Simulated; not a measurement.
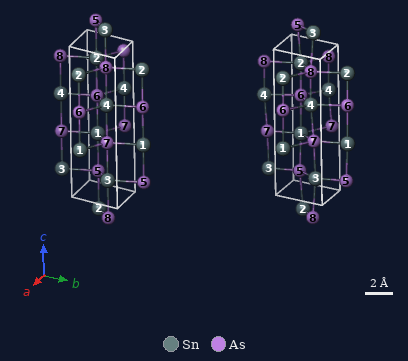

Two geometries of crystalline SnAs (a generated structure, set up in P1) (coarse preliminary run), drawn at one scale. One is the start of a relaxation, the other its converged end. The picture is a ball-and-stick view of the cell of the calculation, reduced to other axes, seen slightly off an axis. Lengths and directions refer to the drawn axes.

All numbers below come from DFT PBE, scalar-relativistic, plane waves, PAW. Settings: plane-wave cutoff 420 eV; k-point mesh 6 × 6 × 2; occupations gaussian; smearing width 0.2 eV; no spin polarisation; cell and atoms relaxed; force threshold 0.025 eV/Å; at most 60 steps.

**Which one is relaxed?**

The left one is the relaxed one. Over 3 accepted moves (4 points after the start) the energy falls by 223 meV per atom. Largest force component: 2 eV/Å at the start, 0.0043 eV/Å at the end. Pressure: 4.81 GPa at the start and 0.01 GPa at the end. The SCF was repeated once at an unchanged geometry on a basis and grid sized afresh for the cell, which shifted the energy by 0.2 meV per atom at most. The atom that moves furthest relative to the cell is As6 (0.30 Å along [−2 0 −1]). Largest moves by element: As 0.30 Å, Sn 0.27 Å. The volume changes by +2.6 %, with a 4.743 → 4.824 Å (+1.7 %), b 4.867 → 4.853 Å (−0.3 %), c 11.361 → 11.629 Å (+2.4 %), α 87.7° → 90.0°, β 87.2° → 90.0°, γ 61.7° → 60.3°. Some distances before and after: Sn3–As5 3.279 → 2.797 Å, Sn2–As6 2.506 → 2.905 Å, Sn4–As6 2.451 → 2.796 Å, Sn3–As5 (another image) 2.505 → 2.801 Å. Bond angles that change, for instance: As5–Sn3–As5 138.9° → 120.3°, Sn3–As5–Sn3 138.9° → 120.3°, As5–Sn1–As6 167.3° → 179.7°. Within 0.06 Å the space group is P1 at the start and Cmcm at the end; at a tighter tolerance it can be lower. Cost: 5.5 min on 1 thread of Arm Neoverse V1, with other jobs on the host, peak memory 0.74 GiB.
